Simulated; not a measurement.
# MoSe: what the fields show

The calculation's input:

```
crystal:
  lattice:
    - [0.0, 2.840519146, 2.840519146]
    - [2.840519146, 0.0, 2.840519146]
    - [2.840519146, 2.840519146, 0.0]
  atoms:
    - { symbol: Mo, position: [-0.0211228993, 0.0211228993, 0.0211228993], spin: 0.91 }
    - { symbol: Se, position: [0.25, 0.25, 0.25] }
basis:
  ecutwfc: 420
  ecutrho_ratio: 4
kpoints:
  mp_grid: { grid: [10, 10, 10] }
hamiltonian:
  xc: pbe
scf:
  occupations: { method: gaussian, width: 0.05 }
  lower_state_search: "off"
output:
  forces: true
  stress: true
  eigenvalues: true
  populations: true
  write_density: true
  write_potential: true
  elf: true
  volumetric_format: npy
magnetization:
  spin_polarized: true
checkpoint:
  read: start.run
  write: ck
  compress: false
  write_wavefunctions: false
  write_every: 100000
```

Run with:

```sh
dft run input.yaml --threads 2 --pin off --max-ram 2662MiB --backend cpu --events-out ev --progress --plain --runs-dir out
```

Below, planes, directions and counts refer to the conventional cell (a = 4.02 Å, b = 4.02 Å, c = 5.68 Å, α = 90.00°, β = 90.00°, γ = 90.00°).

Space group Imm2; started from the zincblende prototype, which need not be the ambient phase; changed on purpose from its base cell (atom 1 (Mo) moved 0.12 A along x); not relaxed (largest force 1.3 eV/Å); spin-polarised.

Theory: DFT PBE, scalar-relativistic, plane waves, PAW.

In a PAW calculation such maps are meaningful between the atoms, not at the nuclei.

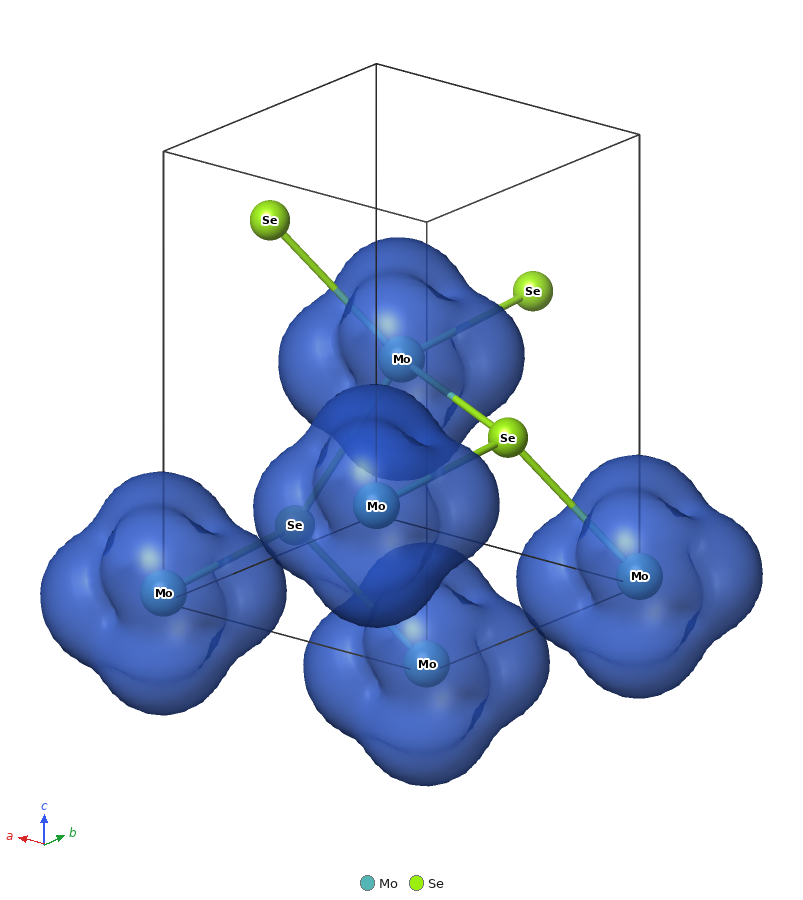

Figure 1. Isosurface of the spin density (up minus down) at +0.03 e/Å³ (blue), seen at an oblique angle. Sticks mark near contacts.

Which atoms carry the moments, and with what signs?

The largest spin moments sit on Mo: +0.7 μB (×2) in one cell of 4 atoms: parallel main moments, as they must be, since the calculation's own cell holds one magnetic site. The cell of the calculation (2 atoms) carries 1.1 μB of net spin moment.

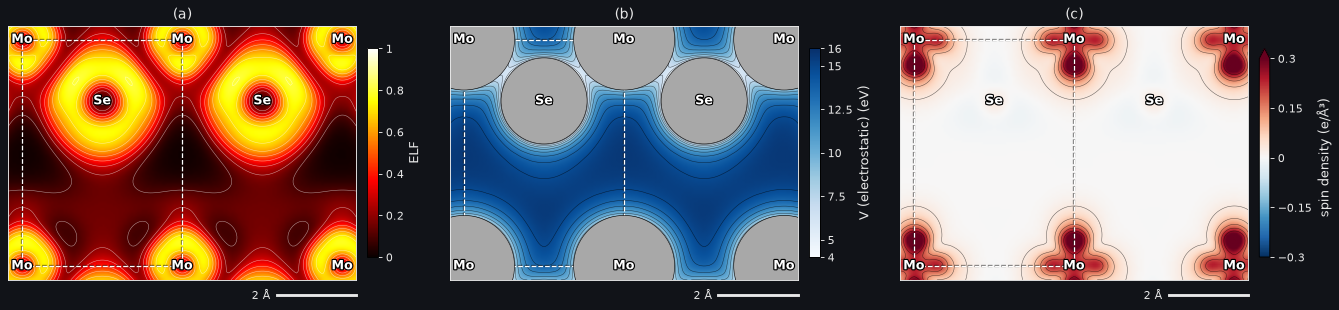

Figure 2. (a) ELF; (b) electrostatic potential (local pseudopotential plus Hartree) felt by an electron; (c) spin density on the (100) plane of the conventional cell. Grey discs cover the atomic cores in the potential map.

What does the map show?

The section cuts through Mo and Se sites.
Mo–Se (2.53 Å): the ELF is about 0.45 at the midpoint.
The features right at Mo lie inside the PAW spheres, where the map follows smoothed inner orbitals and isn't to be read closely.

Outside the cores the potential energy rises away from the atoms and is highest about 2.4 Å from the nearest atoms; its zero is arbitrary.

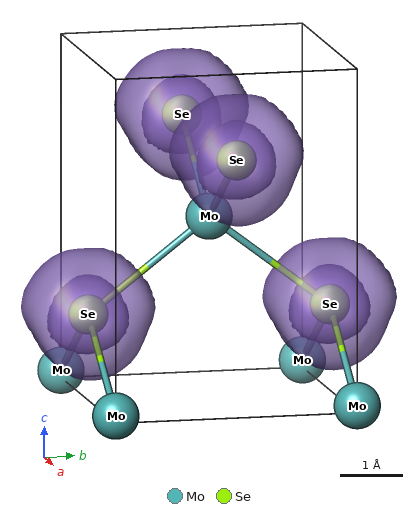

Figure 3. Isosurface of the ELF at 0.7 (purple), seen slightly off an axis. Only the valence region is drawn (cores and ρ < 0.01 e/Å³ removed). Sticks mark near contacts.

Identify the bonds, lone pairs and shells in this picture.

At this value the surface marks out two regions wrapped around Se (the valence shell of each), counted in one cell of 4 atoms. Any copies at cell faces, edges or corners count once. Along the contacts the grid gives the following. Mo–Se (2.39 Å): the ELF is about 0.45 at the midpoint.

Does the calculation give a band gap?

It has no gap at the Fermi level in this calculation; for some compounds with open d or f shells that is a failure of the functional, or of the magnetic order tried, and not a property.

Timing: the PBE single point behind this (2 atoms in its input) took 22 s of wall time on 2 threads of Arm Neoverse V2, with a peak memory of 0.55 GiB. The host was shared, and the program was a development build.
